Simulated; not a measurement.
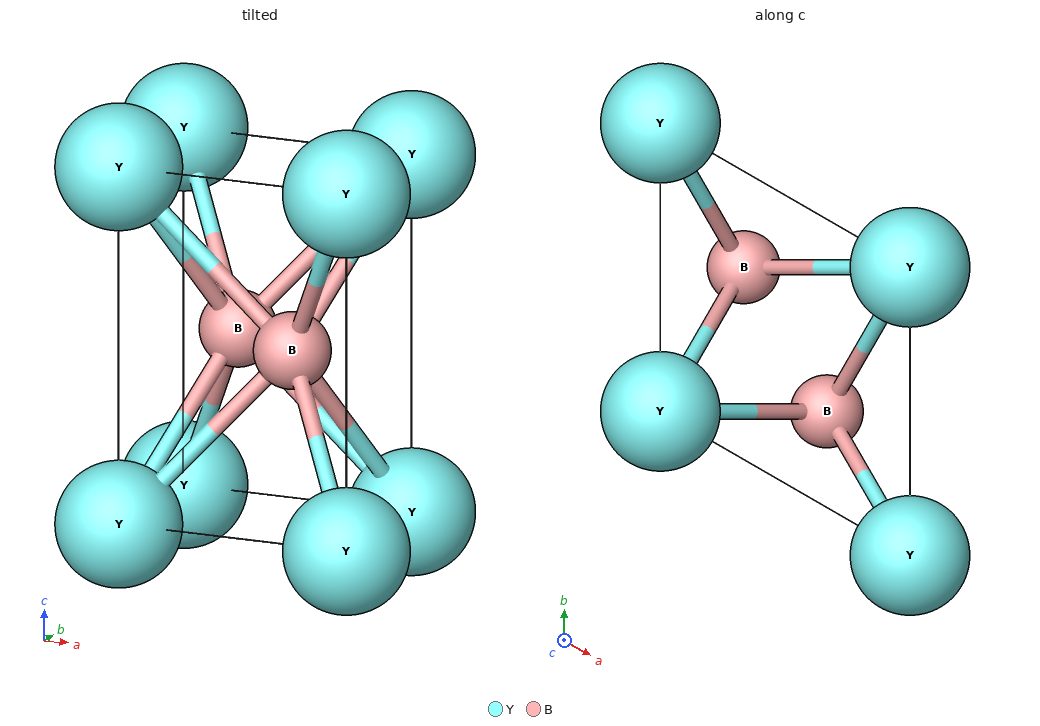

The image is a ball-and-stick drawing of a crystal, viewed slightly off an axis and along the c axis. The conventional unit cell is outlined; an atom on or near a face, edge or corner is repeated at each equivalent position. Cell: a = 3.401 Å, b = 3.401 Å, c = 3.986 Å, α = 90.00°, β = 90.00°, γ = 120.00°.

- The formula is YB2.
- The atoms follow space group P6/mmm (No. 191); the Bravais lattice is primitive hexagonal.
- Structure type: AlB₂ type.
- Cell content: 1 Y, 2 B, that is 1 formula unit.
- Y is linked to twelve B at about 2.8 Å.
- The bonds build a three-dimensional framework.

It goes back to a structure type known for this compound. The cell was then strained or its atoms displaced on purpose. It was relaxed at fixed volume with the program, DFT PBE, scalar-relativistic, plane waves, PAW.

At this level of theory the run's own cell isn't at rest (stretched, at -13 GPa), so its distances can differ from those at equilibrium, the more so the softer the solid.

The PBE fixed-volume relaxation behind this (3 atoms in its input) took 4.1 s of wall time on 2 threads of Arm Neoverse V1, with a peak memory of 0.35 GiB. Command: `dft run input.yaml --threads 2 --pin off --max-ram 2662MiB --backend cpu --events-out ev --progress --plain --runs-dir out`. The host was shared, and the program was a development build.
